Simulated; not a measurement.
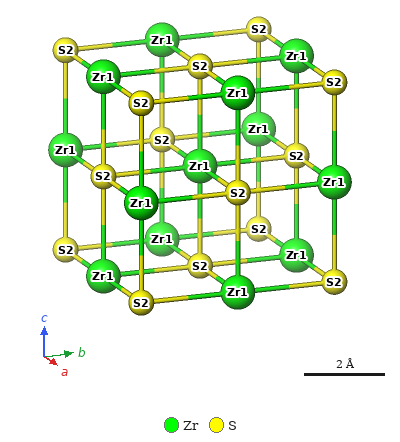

The structure (ball-and-stick view of the cell 4 times as large as that of the calculation, set on its symmetry axes, seen slightly off an axis; atoms are numbered from 1 in the order of the input). An atom can appear more than once, as a periodic image. Near neighbours in the periodic cell (some may lie outside the picture): Zr has 6 S at 2.63 Å; S has 6 Zr at 2.63 Å.

# What a change does: single-point calculation on ZrS

System: ZrS (Fm-3m, 2 atoms in the cell).
Method of run A: DFT PBEsol + D3(BJ), scalar-relativistic, plane waves, PAW, no spin polarisation.

Text and figures count atoms from 1; the logs count them from 0 in places.

**The input, run A**
```yaml
crystal:
  lattice:
    - [0.0, 2.6250004535, 2.6250004535]
    - [2.6250004535, 0.0, 2.6250004535]
    - [2.6250004535, 2.6250004535, 0.0]
  atoms:
    - { symbol: Zr, position: [0.5, 0.5, 0.5] }
    - { symbol: S, position: [0.0, 0.0, 0.0] }
basis:
  ecutwfc: 420
  ecutrho_ratio: 4
kpoints:
  mp_grid: { grid: [8, 8, 8] }
hamiltonian:
  xc: pbesol
  dispersion: d3bj
scf:
  occupations: { method: gaussian, width: 0.05 }
output:
  forces: true
  stress: true
  eigenvalues: true
```

Command:
```bash
dft run input.yaml --threads 4 --pin off --max-ram 8192MiB --backend cpu --events-out ev --progress --plain --runs-dir out
```

Hardware: 4 threads of Arm Neoverse V2, 24 GiB of memory available, shared host.

**Output, shortened to warnings, some set-up lines, iterations and results (run A)**
```
Basis set: ecut = 420 eV, 725 PW (Γ), exchange–correlation on 50×50×50 points (8 copies of the dense FFT grid, shifted against one another)
Symmetry: 48 space group operations
k-points: 29 of 512
Initial density: superposition of atomic densities (neutral atoms: chi_scale 0, normalization atom), corrected by the library's trained network
[...]
SCF iter   1: F=—  HF=-5017.524964 eV  |F-HF|=—  |Δ(HF+E_count)|=         —  Δρ=4.08e-3  dr2=7.95e-3  ethr=1.77e-3  ⟨swp⟩=5.3  Hψ=4704  notcnv=0
SCF iter   2: F=—  HF=-5017.521599 eV  |F-HF|=—  |Δ(HF+E_count)|=   3.37e-3  Δρ=2.49e-3  dr2=2.69e-3  ethr=4.42e-5  ⟨swp⟩=1.3  Hψ=749  notcnv=0  defer=19
SCF iter   3: F=—  HF=-5017.520919 eV  |F-HF|=—  |Δ(HF+E_count)|=   6.79e-4  Δρ=4.03e-4  dr2=3.18e-5  ethr=1.49e-5  ⟨swp⟩=2.1  Hψ=583  notcnv=0  defer=19
SCF iter   4: F=—  HF=-5017.520904 eV  |F-HF|=—  |Δ(HF+E_count)|=   1.54e-5  Δρ=1.37e-4  dr2=5.45e-6  ethr=1.77e-7  ⟨swp⟩=2.3  Hψ=588  notcnv=0  defer=19
SCF iter   5: F=—  HF=-5017.520904 eV  |F-HF|=—  |Δ(HF+E_count)|=   4.15e-8  Δρ=3.22e-5  dr2=3.19e-7  ethr=3.03e-8  ⟨swp⟩=1.3  Hψ=445  notcnv=0  defer=19
SCF iter   6: F=-5017.520904 eV  HF=-5017.520904 eV  |F-HF|=1.43e-8  |Δ(HF+E_count)|=   4.14e-9  Δρ=7.18e-6  dr2=2.71e-8  ethr=5.56e-10  ⟨swp⟩=7.4  Hψ=2147  notcnv=0
SCF 1 converged in 6 iterations: F = -5017.520904 eV  dr2 = 2.71e-8
SCF converged after 6 iterations
Free energy (F): -5017.520904 eV
Harris-Foulkes:  -5017.520904 eV  (|F-HF|=1.43e-8)
Internal energy: -5017.519118 eV  (E = F + TS)
E sigma→0 (E₀):  -5017.520011 eV
Entropy (-TS):   -0.001786 eV (-0.893 meV/atom)
Fermi energy:    14.538785 eV
--- Per-component energies (eV) ---
  E_band       = -73.756780
  E_kinetic    = 443.721305
  E_local      = -700.285671  (includes V_loc(G=0)·N_el)
  E_nonlocal   = 109.551121
  E_hartree    = 220.113858
  E_xc         = -258.549220
  E_vxc        = -280.436284  (∫ρ·V_xc dr)
  E_paw        = -3484.362807  (= ΣΔE_a)
  E_vpaw       = -86.537887  (= ΣTr[D̂ρ^β])
  E_aug_tail   = 0.000025  (compensation charges beyond the density's cutoff)
  E_ewald      = -1346.979234
  E_disp       = -0.956167  (pairwise vdW)
  E_core_change = 0.227670  (= ΣΔE_core)
  E_smearing   = -0.001786  (= −TS)
  E_closure    = 0.000000  (closes the sum)
  Σ components = -5017.520904   (vs F -5017.520904, Δ=0.00e0)
--- Forces (eV/Å), atoms counted from 1 ---
  atom   1  Zr     0.00000000    -0.00000000     0.00000000
  atom   2  S     -0.00000000     0.00000000     0.00000000
  max |Σ_I F_I| component: 2.16e-29 eV/Å
--- Stress (GPa, compression-positive) ---
      -10.980177       0.000000       0.000000
       -0.000000     -10.980177       0.000000
       -0.000000      -0.000000     -10.980177
  P = ⅓ Tr σ = -10.9802 GPa (-109.802 kbar)
```

For run B the input was changed thus:
```diff
-    - [0.0, 2.6250004535, 2.6250004535]
-    - [2.6250004535, 0.0, 2.6250004535]
-    - [2.6250004535, 2.6250004535, 0.0]
+    - [0.0, 2.5543505764, 2.5543505764]
+    - [2.5543505764, 0.0, 2.5543505764]
+    - [2.5543505764, 2.5543505764, 0.0]
```

Predict how the results change.

With the same functional and potentials, run B lies 52.5 meV per atom lower. The pressure goes from −10.98 to 0.00 GPa. The volume per atom goes from 18.09 to 16.67 Å³. The cell is scaled evenly with the atoms at fixed fractional positions, so −ΔP/Δ ln V estimates the bulk modulus midway between the two volumes: about 130 GPa. The number of SCF iterations is the same. The plane waves at Γ go from 725 to 645.

**Output, shortened to warnings, some set-up lines, iterations and results (run B)**
```
Basis set: ecut = 420 eV, 645 PW (Γ), exchange–correlation on 50×50×50 points (8 copies of the dense FFT grid, shifted against one another)
Symmetry: 48 space group operations
k-points: 29 of 512
Initial density: superposition of atomic densities (neutral atoms: chi_scale 0, normalization atom), corrected by the library's trained network
[...]
SCF iter   1: F=—  HF=-5017.629314 eV  |F-HF|=—  |Δ(HF+E_count)|=         —  Δρ=4.33e-3  dr2=7.36e-3  ethr=1.77e-3  ⟨swp⟩=5.4  Hψ=4774  notcnv=0
SCF iter   2: F=—  HF=-5017.626405 eV  |F-HF|=—  |Δ(HF+E_count)|=   2.91e-3  Δρ=2.49e-3  dr2=2.18e-3  ethr=4.09e-5  ⟨swp⟩=1.4  Hψ=738  notcnv=0  defer=27
SCF iter   3: F=—  HF=-5017.625854 eV  |F-HF|=—  |Δ(HF+E_count)|=   5.51e-4  Δρ=3.62e-4  dr2=3.35e-5  ethr=1.21e-5  ⟨swp⟩=2.6  Hψ=650  notcnv=0  defer=27
SCF iter   4: F=—  HF=-5017.625840 eV  |F-HF|=—  |Δ(HF+E_count)|=   1.36e-5  Δρ=1.46e-4  dr2=4.27e-6  ethr=1.86e-7  ⟨swp⟩=1.9  Hψ=518  notcnv=0  defer=27
SCF iter   5: F=—  HF=-5017.625840 eV  |F-HF|=—  |Δ(HF+E_count)|=   7.33e-8  Δρ=2.30e-5  dr2=1.82e-7  ethr=2.37e-8  ⟨swp⟩=2.7  Hψ=672  notcnv=0  defer=27
SCF iter   6: F=-5017.625840 eV  HF=-5017.625840 eV  |F-HF|=5.21e-10  |Δ(HF+E_count)|=   2.01e-8  Δρ=3.95e-6  dr2=5.43e-9  ethr=5.56e-10  ⟨swp⟩=7.5  Hψ=2099  notcnv=0
SCF 1 converged in 6 iterations: F = -5017.625840 eV  dr2 = 5.43e-9
SCF converged after 6 iterations
Free energy (F): -5017.625840 eV
Harris-Foulkes:  -5017.625840 eV  (|F-HF|=5.21e-10)
Internal energy: -5017.624037 eV  (E = F + TS)
E sigma→0 (E₀):  -5017.624939 eV
Entropy (-TS):   -0.001803 eV (-0.902 meV/atom)
Fermi energy:    15.918335 eV
--- Per-component energies (eV) ---
  E_band       = -49.944826
  E_kinetic    = 448.706242
  E_local      = -653.125618  (includes V_loc(G=0)·N_el)
  E_nonlocal   = 109.569120
  E_hartree    = 207.293138
  E_xc         = -260.477209
  E_vxc        = -282.974160  (∫ρ·V_xc dr)
  E_paw        = -3484.541938  (= ΣΔE_a)
  E_vpaw       = -86.707706  (= ΣTr[D̂ρ^β])
  E_aug_tail   = 0.000025  (compensation charges beyond the density's cutoff)
  E_ewald      = -1384.234855
  E_disp       = -1.040613  (pairwise vdW)
  E_core_change = 0.227670  (= ΣΔE_core)
  E_smearing   = -0.001803  (= −TS)
  E_closure    = 0.000000  (closes the sum)
  Σ components = -5017.625840   (vs F -5017.625840, Δ=0.00e0)
--- Forces (eV/Å), atoms counted from 1 ---
  atom   1  Zr     0.00000000    -0.00000000    -0.00000000
  atom   2  S     -0.00000000     0.00000000     0.00000000
  max |Σ_I F_I| component: 3.85e-29 eV/Å
--- Stress (GPa, compression-positive) ---
        0.003615       0.000000       0.000000
        0.000000       0.003615       0.000000
        0.000000      -0.000000       0.003615
  P = ⅓ Tr σ = 0.0036 GPa (0.036 kbar)
```

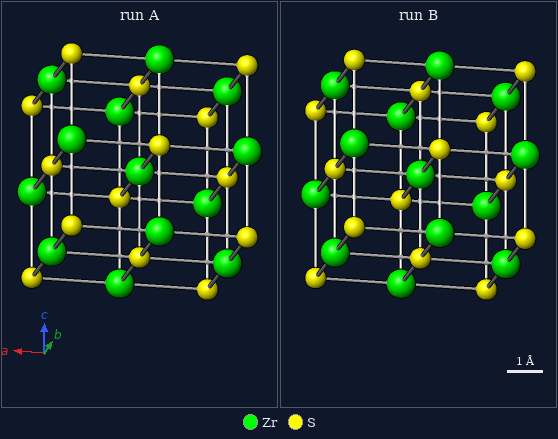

The two input geometries at one scale (ball-and-stick view of the cell 4 times as large as that of the calculation, set on its symmetry axes, seen at an oblique angle). No atom moves by more than 0.005 Å relative to the cell. Cell: a = b = c 5.250 → 5.109 Å (−2.7 %). Volume −7.9 %. Among the contacts that change: S–Zr 2.625 → 2.554 Å.

**The two runs side by side**

| quantity | run A | run B |
| --- | --- | --- |
| outcome | converged | converged |
| free energy per atom (eV) | −2508.7605 | −2508.8129 |
| energy per atom, smearing taken to zero (eV) | −2508.7600 | −2508.8125 |
| gap on the mesh (eV) | 0.00 | 0.00 |
| pressure (GPa) | −10.98 | 0.00 |
| volume per atom (Å³) | 18.09 | 16.67 |
| largest force (eV/Å) | 0.000 | 0.000 |
| SCF iterations | 6 | 6 |
| irreducible k-points | 29 | 29 |
| plane waves at Γ | 725 | 645 |

For run A: The cell is under a tension of 11.0 GPa at this level, so it is not at its volume of zero pressure.

Of two timed runs behind this (inputs of 2 atoms), the shorter needed 0.46 s of wall time and the longer 0.49 s, on 4 threads of Arm Neoverse V2. The machines were shared, and the program was a development build.
